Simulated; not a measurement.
## Electronic structure of CuBiSO in real space

Input file:

```
crystal:
  lattice:
    - [3.8520272721, 0.0, 0.0]
    - [0.0, 3.8520272721, 0.0]
    - [0.0, 0.0, 8.4807843063]
  atoms:
    - { symbol: Cu, position: [0.0, 0.0, 0.5] }
    - { symbol: Cu, position: [0.5, 0.5, 0.5] }
    - { symbol: Bi, position: [0.0, 0.5, 0.848163725] }
    - { symbol: Bi, position: [0.5, 0.0, 0.151836275] }
    - { symbol: S, position: [0.5, 0.0, 0.6664783996] }
    - { symbol: S, position: [0.0, 0.5, 0.3335216004] }
    - { symbol: O, position: [0.5, 0.5, 0.0] }
    - { symbol: O, position: [0.0, 0.0, 0.0] }
basis:
  ecutwfc: 420
kpoints:
  mp_grid: { grid: [8, 8, 4] }
hamiltonian:
  xc: pbe
  dispersion: d3bj
scf:
  occupations: { method: gaussian, width: 0.02 }
output:
  forces: true
  stress: true
  eigenvalues: true
  write_density: true
  write_potential: true
  elf: true
  volumetric_format: npy
relax:
  adjacent_minimum: "off"
  f_tol: 0.005
  max_steps: 80
  cell: { stress_tol: 0.05 }
```

Run with:

```sh
dft run input.yaml --threads 2 --pin off --max-ram 5120MiB --backend cpu --events-out ev --progress --plain --runs-dir out
```

Below, planes, directions and counts refer to the conventional cell (a = 3.86 Å, b = 3.86 Å, c = 8.48 Å, α = 90.00°, β = 90.00°, γ = 90.00°).

The fields are those of the relaxed geometry.

Space group P4/nmm; a generated structure, not necessarily the stable one; computed without spin polarisation.

These are results of DFT PBE+D3(BJ), scalar-relativistic, plane waves, PAW, not measurements.

The density is the valence pseudo-density of a PAW calculation; it isn't the true density close to the nuclei.

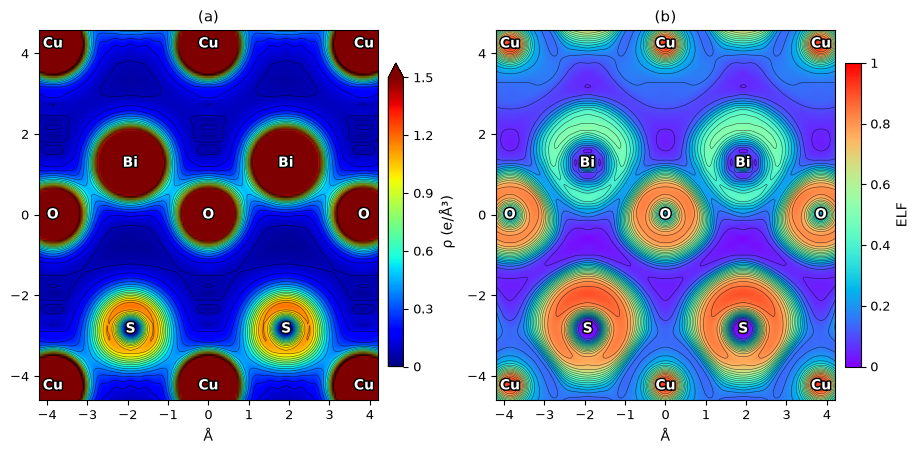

Figure 1. (a) valence electron density; (b) electron localisation function on the (100) plane of the conventional cell.

Interpret the plot.

- The plane passes through Cu, Bi, S and O nuclei.
- Bi–O (2.32 Å): ρ is about 0.48 e/Å³ halfway; the ELF peaks at about 0.85 in the valence shell of O, 0.6 Å from its nucleus, and drops to about 0.20 between the two atoms (no localised pair shows between them).
- Cu–S (2.39 Å): ρ is about 0.44 e/Å³ halfway; the ELF peaks at about 0.85 in the valence shell of S, 0.8 Å from its nucleus, and is about 0.40 at the midpoint.
- Between the atoms the lowest density in this plane is 0.03 e/Å³.
- The features right at Cu and Bi lie inside the PAW spheres, where the map follows smoothed inner orbitals and isn't to be read closely.

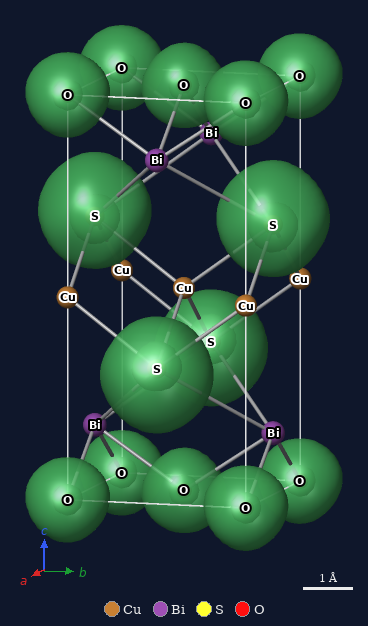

Figure 2. Isosurface of the electron localisation function at 0.65 (green), seen slightly off an axis. Only the valence region is drawn (cores and ρ < 0.01 e/Å³ removed). Sticks mark near contacts.

Identify the bonds, lone pairs and shells in this picture.

At this value the surface marks out two regions wrapped around O (the valence shell of each) and two regions wrapped around S (the valence shell of each), counted in one cell of 8 atoms. Any copies at cell faces, edges or corners count once.

Does the calculation make it a metal, or give it a gap?

It is gapped, with a Kohn–Sham gap of 0.70 eV on the k-point mesh, an upper bound to the gap of this method.

Time and hardware: the PBE+D3(BJ) cell relaxation behind this (8 atoms in its input) took 85 s of wall time on 2 threads of Intel Xeon at 2.7 GHz, with a peak memory of 0.64 GiB. The host was shared, so the time is rough. The program was a development build.
